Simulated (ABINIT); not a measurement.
# Run report: Si$_{3}$C, phonon calculation (part 3 of 4)

Si$_{3}$C (P1, 4 atoms in the cell); Kohn-Sham DFT of a periodic cell, PBE with D3(BJ), JTH PAW PBE v2.0, no spin polarisation (ABINIT 10.8.3); cutoff 380.96 eV, 8×8×4 k-mesh, fermi-dirac of 0.05 eV. The structure was made by a generator; it need not be a known phase. The settings are looser than a standard set-up, so the numbers are not reference values.

Geometry of the input (Å; fractional positions):
```
3.1532  0.0000  0.0000
-1.5766  2.7308  0.0000
0.0000  0.0000  4.4426
Si 0.4998  -0.0115  0.4946
Si 0.0060  0.5128  0.4981
Si 0.4988  0.4839  0.5019
C  0.0083  0.0059  0.4979
```

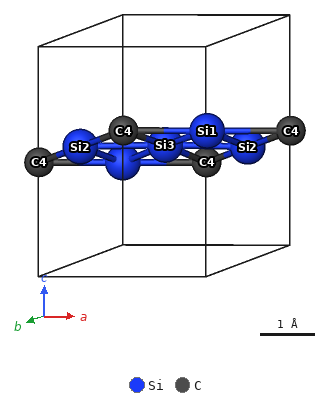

**Figure 1.** The structure (ball-and-stick view of the cell of the calculation, seen at an oblique angle; atoms are numbered from 1 in the order of the input). An atom can appear more than once, as a periodic image.

## Log, continued
```
     iter   2DEtotal(Ha)        deltaE(Ha) residm    vres2
-ETOT  1   118.93740449134     -4.388E+01 1.608E-02 3.199E+04
 ETOT  2   100.59312334424     -1.834E+01 6.694E-03 5.072E+02
 ETOT  3   100.33725544646     -2.559E-01 6.518E-04 3.234E+01
 ETOT  4   100.32346570436     -1.379E-02 3.850E-05 2.172E+00
 ETOT  5   100.32311173679     -3.540E-04 9.594E-07 3.094E-01
 ETOT  6   100.32306407052     -4.767E-05 9.912E-08 2.024E-02
 ETOT  7   100.32306174132     -2.329E-06 5.088E-09 1.959E-03
 ETOT  8   100.32306162287     -1.184E-07 6.217E-10 1.846E-04
 ETOT  9   100.32306161456     -8.314E-09 4.301E-11 1.753E-05
 ETOT 10   100.32306161434     -2.137E-10 6.933E-12 1.704E-06
 ETOT 11   100.32306161422     -1.212E-10 5.689E-13 1.430E-07

 At SCF step   11       vres2   =  1.43E-07 < tolvrs=  1.00E-06 =>converged.
================================================================================

 ----iterations are completed or convergence reached----

 Mean square residual over all n,k,spin=   28.241E-15; max=  56.894E-14

 2DEtotal=    0.1003230616E+03 Ha. Also 2DEtotal=    0.272992957896E+04 eV
    (2DErelax=   -6.2492454341E+01 Ha. 2DEnonrelax=    1.6281551595E+02 Ha)
    (  non-var. 2DEtotal :    1.0032305128E+02 Ha)

--------------------------------------------------------------------------------
 Perturbation wavevector (in red.coord.)   0.000000  0.000000  0.000000
 Perturbation : displacement of atom   3   along direction   3
 The set of symmetries contains only one element for this perturbation.
 symkpt : not enough symmetry to change the number of k points.

--------------------------------------------------------------------------------

--------------------------------------------------------------------------------

 dfpt_looppert : total number of electrons, from k and k+q
  fully or partially occupied states are    1.600000E+01 and    1.600000E+01.
 Initialisation of the first-order wave-functions :
  ireadwf=   0

--- !BeginCycle
iteration_state: {dtset: 2, }
solver: {iscf: 7, nstep: 80, nline: 4, wfoptalg: 10, }
tolerances: {tolvrs: 1.00E-06, }
...

     iter   2DEtotal(Ha)        deltaE(Ha) residm    vres2
-ETOT  1   111.07003657482      5.143E+01 5.746E-02 6.779E+05
 ETOT  2  -49.757621324458     -1.608E+02 1.231E-02 3.235E+04
 ETOT  3  -56.828939488481     -7.071E+00 1.236E-03 1.112E+03
 ETOT  4  -57.058184553564     -2.292E-01 4.257E-05 3.657E+01
 ETOT  5  -57.060524082762     -2.340E-03 2.563E-06 3.023E+00
 ETOT  6  -57.060588985976     -6.490E-05 9.302E-08 2.852E-01
 ETOT  7  -57.060591863962     -2.878E-06 3.411E-09 2.873E-02
 ETOT  8  -57.060592039842     -1.759E-07 8.043E-11 2.774E-03
 ETOT  9  -57.060592070818     -3.098E-08 3.400E-11 2.566E-04
 ETOT 10  -57.060592072907     -2.088E-09 7.378E-12 2.609E-05
 ETOT 11  -57.060592072866      4.059E-11 9.584E-14 2.978E-06
 ETOT 12  -57.060592072922     -5.531E-11 7.960E-14 2.695E-07

 At SCF step   12       vres2   =  2.69E-07 < tolvrs=  1.00E-06 =>converged.
================================================================================

 ----iterations are completed or convergence reached----

 Mean square residual over all n,k,spin=   11.413E-15; max=  79.600E-15

 2DEtotal=   -0.5706059207E+02 Ha. Also 2DEtotal=   -0.155269781032E+04 eV
    (2DErelax=   -1.1670318308E+02 Ha. 2DEnonrelax=    5.9642591011E+01 Ha)
    (  non-var. 2DEtotal :   -5.7060562333E+01 Ha)

--------------------------------------------------------------------------------
 Perturbation wavevector (in red.coord.)   0.000000  0.000000  0.000000
 Perturbation : displacement of atom   4   along direction   1
 The set of symmetries contains only one element for this perturbation.
 symkpt : not enough symmetry to change the number of k points.

--------------------------------------------------------------------------------

--------------------------------------------------------------------------------

 dfpt_looppert : total number of electrons, from k and k+q
  fully or partially occupied states are    1.600000E+01 and    1.600000E+01.
 Initialisation of the first-order wave-functions :
  ireadwf=   0

--- !BeginCycle
iteration_state: {dtset: 2, }
solver: {iscf: 7, nstep: 80, nline: 4, wfoptalg: 10, }
tolerances: {tolvrs: 1.00E-06, }
...

     iter   2DEtotal(Ha)        deltaE(Ha) residm    vres2
-ETOT  1   170.12977933389     -1.421E+02 1.443E-02 2.077E+05
 ETOT  2   47.962119276278     -1.222E+02 7.617E-03 2.063E+03
 ETOT  3   46.901817449715     -1.060E+00 7.296E-04 6.000E+01
 ETOT  4   46.881107257867     -2.071E-02 3.954E-05 5.150E+00
 ETOT  5   46.880335187427     -7.721E-04 2.951E-06 5.347E-01
 ETOT  6   46.880286664241     -4.852E-05 1.719E-07 5.040E-02
 ETOT  7   46.880283594052     -3.070E-06 3.008E-08 5.334E-03
 ETOT  8   46.880283515412     -7.864E-08 3.942E-09 5.408E-04
 ETOT  9   46.880283494481     -2.093E-08 3.673E-10 4.660E-05
 ETOT 10   46.880283493322     -1.158E-09 5.429E-11 4.451E-06
 ETOT 11   46.880283493099     -2.232E-10 9.629E-12 3.754E-07

 At SCF step   11       vres2   =  3.75E-07 < tolvrs=  1.00E-06 =>converged.
================================================================================

 ----iterations are completed or convergence reached----

 Mean square residual over all n,k,spin=   54.186E-15; max=  96.290E-13

 2DEtotal=    0.4688028349E+02 Ha. Also 2DEtotal=    0.127567750145E+04 eV
    (2DErelax=   -2.6539360364E+02 Ha. 2DEnonrelax=    3.1227388714E+02 Ha)
    (  non-var. 2DEtotal :    4.6880249775E+01 Ha)

--------------------------------------------------------------------------------
 Perturbation wavevector (in red.coord.)   0.000000  0.000000  0.000000
 Perturbation : displacement of atom   4   along direction   2
 The set of symmetries contains only one element for this perturbation.
 symkpt : not enough symmetry to change the number of k points.

--------------------------------------------------------------------------------

--------------------------------------------------------------------------------

 dfpt_looppert : total number of electrons, from k and k+q
  fully or partially occupied states are    1.600000E+01 and    1.600000E+01.
 Initialisation of the first-order wave-functions :
  ireadwf=   0

--- !BeginCycle
iteration_state: {dtset: 2, }
solver: {iscf: 7, nstep: 80, nline: 4, wfoptalg: 10, }
tolerances: {tolvrs: 1.00E-06, }
...

     iter   2DEtotal(Ha)        deltaE(Ha) residm    vres2
-ETOT  1   169.43493679165     -1.432E+02 1.666E-02 2.063E+05
 ETOT  2   48.287424393571     -1.211E+02 7.397E-03 2.110E+03
 ETOT  3   47.198731878088     -1.089E+00 7.191E-04 6.001E+01
 ETOT  4   47.178103345406     -2.063E-02 3.947E-05 5.246E+00
 ETOT  5   47.177291941436     -8.114E-04 1.311E-06 6.538E-01
 ETOT  6   47.177217981289     -7.396E-05 8.617E-08 5.887E-02
 ETOT  7   47.177213587627     -4.394E-06 1.371E-08 6.133E-03
 ETOT  8   47.177213363458     -2.242E-07 2.011E-09 6.285E-04
 ETOT  9   47.177213351814     -1.164E-08 1.619E-10 5.825E-05
 ETOT 10   47.177213351285     -5.284E-10 1.624E-11 5.190E-06
 ETOT 11   47.177213351046     -2.394E-10 2.691E-12 4.180E-07

 At SCF step   11       vres2   =  4.18E-07 < tolvrs=  1.00E-06 =>converged.
================================================================================

 ----iterations are completed or convergence reached----

 Mean square residual over all n,k,spin=   66.044E-15; max=  26.911E-13

 2DEtotal=    0.4717721335E+02 Ha. Also 2DEtotal=    0.128375737450E+04 eV
    (2DErelax=   -2.6547537259E+02 Ha. 2DEnonrelax=    3.1265258594E+02 Ha)
    (  non-var. 2DEtotal :    4.7177171285E+01 Ha)

--------------------------------------------------------------------------------
 Perturbation wavevector (in red.coord.)   0.000000  0.000000  0.000000
 Perturbation : displacement of atom   4   along direction   3
 The set of symmetries contains only one element for this perturbation.
 symkpt : not enough symmetry to change the number of k points.

--------------------------------------------------------------------------------

--------------------------------------------------------------------------------

 dfpt_looppert : total number of electrons, from k and k+q
  fully or partially occupied states are    1.600000E+01 and    1.600000E+01.
 Initialisation of the first-order wave-functions :
  ireadwf=   0

--- !BeginCycle
iteration_state: {dtset: 2, }
solver: {iscf: 7, nstep: 80, nline: 4, wfoptalg: 10, }
tolerances: {tolvrs: 1.00E-06, }
...

     iter   2DEtotal(Ha)        deltaE(Ha) residm    vres2
-ETOT  1   388.68826604959     -8.666E+01 6.149E-02 1.527E+06
 ETOT  2 -0.53601506840862     -3.892E+02 2.776E-02 6.747E+04
 ETOT  3  -15.993853702295     -1.546E+01 2.705E-03 2.127E+03
 ETOT  4  -16.399020061070     -4.052E-01 7.820E-05 7.884E+01
 ETOT  5  -16.405901546658     -6.881E-03 4.920E-06 5.583E+00
 ETOT  6  -16.405984990311     -8.344E-05 8.835E-08 5.392E-01
 ETOT  7  -16.405987909575     -2.919E-06 2.069E-09 5.064E-02
 ETOT  8  -16.405988334826     -4.253E-07 3.400E-10 4.298E-03
 ETOT  9  -16.405988345406     -1.058E-08 5.361E-12 3.906E-04
 ETOT 10  -16.405988347164     -1.758E-09 1.500E-12 3.350E-05
 ETOT 11  -16.405988347196     -3.183E-11 5.754E-14 3.129E-06
 ETOT 12  -16.405988347152      4.388E-11 3.675E-14 2.846E-07

 At SCF step   12       vres2   =  2.85E-07 < tolvrs=  1.00E-06 =>converged.
================================================================================

 ----iterations are completed or convergence reached----

 Mean square residual over all n,k,spin=   75.055E-16; max=  36.748E-15

 2DEtotal=   -0.1640598835E+02 Ha. Also 2DEtotal=   -0.446429685661E+03 eV
    (2DErelax=   -4.9175118943E+02 Ha. 2DEnonrelax=    4.7534520108E+02 Ha)
    (  non-var. 2DEtotal :   -1.6405926372E+01 Ha)

================================================================================

 ---- first-order wavefunction calculations are completed ----

 ==> Compute Derivative Database <==

  Dynamical matrix, in cartesian coordinates,
   if specified in the inputs, asr has been imposed
     j1       j2             matrix element
  dir pert dir pert     real part    imaginary part

   1    1   1    1         1.5249608125        -0.0000000000
   1    1   2    1         0.0145138756        -0.0000000000
   1    1   3    1        -0.0040438950         0.0000000000
   1    1   1    2        -0.3884158616         0.0000000000
   1    1   2    2        -1.0868582791         0.0000000000
   1    1   3    2         0.0029675542        -0.0000000000
   1    1   1    3        -0.3762369756        -0.0000000000
   1    1   2    3         1.0757870089        -0.0000000000
   1    1   3    3         0.0012650404         0.0000000000
   1    1   1    4        -0.7603079754         0.0000000000
   1    1   2    4        -0.0034426054         0.0000000000
   1    1   3    4        -0.0001886997        -0.0000000000

   2    1   1    1         0.0143375204        -0.0000000000
   2    1   2    1         3.2713265759        -0.0000000000
   2    1   3    1        -0.0021192840         0.0000000000
   2    1   1    2        -1.0294278682         0.0000000000
   2    1   2    2        -1.5763771063         0.0000000000
   2    1   3    2         0.0037983091        -0.0000000000
   2    1   1    3         1.0160995954        -0.0000000000
   2    1   2    3        -1.5840260801         0.0000000000
   2    1   3    3        -0.0019450053         0.0000000000
   2    1   1    4        -0.0010092477         0.0000000000
   2    1   2    4        -0.1109233895         0.0000000000
   2    1   3    4         0.0002659802        -0.0000000000

   3    1   1    1        -0.0040982282         0.0000000000
   3    1   2    1        -0.0021041332         0.0000000000
   3    1   3    1        -0.8098784636        -0.0000000000
   3    1   1    2         0.0025465320        -0.0000000000
   3    1   2    2         0.0051222039        -0.0000000000
   3    1   3    2         0.3743879655         0.0000000000
   3    1   1    3         0.0021600971         0.0000000000
   3    1   2    3        -0.0024591706         0.0000000000
   3    1   3    3         0.3696388528         0.0000000000
   3    1   1    4        -0.0006084009        -0.0000000000
   3    1   2    4        -0.0005589000        -0.0000000000
   3    1   3    4         0.0658516453         0.0000000000

   1    2   1    1        -0.3884158944        -0.0000000000
   1    2   2    1        -1.0294278885        -0.0000000000
   1    2   3    1         0.0025465199         0.0000000000
   1    2   1    2         2.8333565271         0.0000000000
   1    2   2    2         0.7801735308         0.0000000000
   1    2   3    2        -0.0057940331        -0.0000000000
   1    2   1    3        -2.1733013977        -0.0000000000
   1    2   2    3        -0.0423461325        -0.0000000000
   1    2   3    3         0.0035876801         0.0000000000
   1    2   1    4        -0.2716392350        -0.0000000000
   1    2   2    4         0.2916004902         0.0000000000
   1    2   3    4        -0.0003401668         0.0000000000

   2    2   1    1        -1.0868583031        -0.0000000000
   2    2   2    1        -1.5763771001        -0.0000000000
   2    2   3    1         0.0051222172         0.0000000000
   2    2   1    2         0.7802542921         0.0000000000
   2    2   2    2         1.9660648855         0.0000000000
   2    2   3    2        -0.0054807945        -0.0000000000
   2    2   1    3         0.0174529813        -0.0000000000
   2    2   2    3         0.2195621002        -0.0000000000
   2    2   3    3         0.0001625437         0.0000000000
   2    2   1    4         0.2891510297         0.0000000000
   2    2   2    4        -0.6092498855         0.0000000000
   2    2   3    4         0.0001960336         0.0000000000

   3    2   1    1         0.0029675393         0.0000000000
   3    2   2    1         0.0037983041         0.0000000000
   3    2   3    1         0.3743879022        -0.0000000000
   3    2   1    2        -0.0058082774        -0.0000000000
   3    2   2    2        -0.0055203326        -0.0000000000
   3    2   3    2        -0.8099155378        -0.0000000000
   3    2   1    3         0.0026502851         0.0000000000
   3    2   2    3         0.0013166995         0.0000000000
   3    2   3    3         0.3668887155         0.0000000000
   3    2   1    4         0.0001904530         0.0000000000
   3    2   2    4         0.0004053290         0.0000000000
   3    2   3    4         0.0686389201         0.0000000000

   1    3   1    1        -0.3762370188         0.0000000000
   1    3   2    1         1.0160996132         0.0000000000
   1    3   3    1         0.0021600683        -0.0000000000
   1    3   1    2        -2.1733014272         0.0000000000
   1    3   2    2         0.0174529770         0.0000000000
   1    3   3    2         0.0026503031        -0.0000000000
   1    3   1    3         2.8314027629        -0.0000000000
   1    3   2    3        -0.7345593791        -0.0000000000
   1    3   3    3        -0.0031563200         0.0000000000
   1    3   1    4        -0.2818643170        -0.0000000000
   1    3   2    4        -0.2989932111        -0.0000000000
   1    3   3    4        -0.0016540514        -0.0000000000

   2    3   1    1         1.0757870089         0.0000000000
   2    3   2    1        -1.5840260516        -0.0000000000
   2    3   3    1        -0.0024591738        -0.0000000000
   2    3   1    2        -0.0423461261         0.0000000000
   2    3   2    2         0.2195620861         0.0000000000
   2    3   3    2         0.0013167128        -0.0000000000
   2    3   1    3        -0.7344815486        -0.0000000000
   2    3   2    3         1.9754172553         0.0000000000
   2    3   3    3         0.0044985191        -0.0000000000
   2    3   1    4        -0.2989593343        -0.0000000000
   2    3   2    4        -0.6109532897        -0.0000000000
   2    3   3    4        -0.0033560580         0.0000000000

   3    3   1    1         0.0012650137        -0.0000000000
   3    3   2    1        -0.0019450209        -0.0000000000
   3    3   3    1         0.3696388732        -0.0000000000
   3    3   1    2         0.0035876806        -0.0000000000
   3    3   2    2         0.0001625563        -0.0000000000
   3    3   3    2         0.3668888056        -0.0000000000
   3    3   1    3        -0.0031605533         0.0000000000
   3    3   2    3         0.0044774854        -0.0000000000
   3    3   3    3        -0.8077266262         0.0000000000
   3    3   1    4        -0.0016921409        -0.0000000000
   3    3   2    4        -0.0026950208         0.0000000000
   3    3   3    4         0.0711989473         0.0000000000

   1    4   1    1        -0.7603081971        -0.0000000000
   1    4   2    1        -0.0010092209        -0.0000000000
   1    4   3    1        -0.0006084032         0.0000000000
   1    4   1    2        -0.2716393695         0.0000000000
   1    4   2    2         0.2891509911        -0.0000000000
   1    4   3    2         0.0001904490        -0.0000000000
   1    4   1    3        -0.2818645186         0.0000000000
   1    4   2    3        -0.2989593754         0.0000000000
   1    4   3    3        -0.0016921679         0.0000000000
   1    4   1    4         1.3138120852         0.0000000000
   1    4   2    4         0.0108176052         0.0000000000
   1    4   3    4         0.0021101220        -0.0000000000
```

Run time: the PBE+D3(BJ) phonon run behind this took 13 min on one thread of Intel Xeon 6975P-C (Granite Rapids). The host was shared with other jobs.
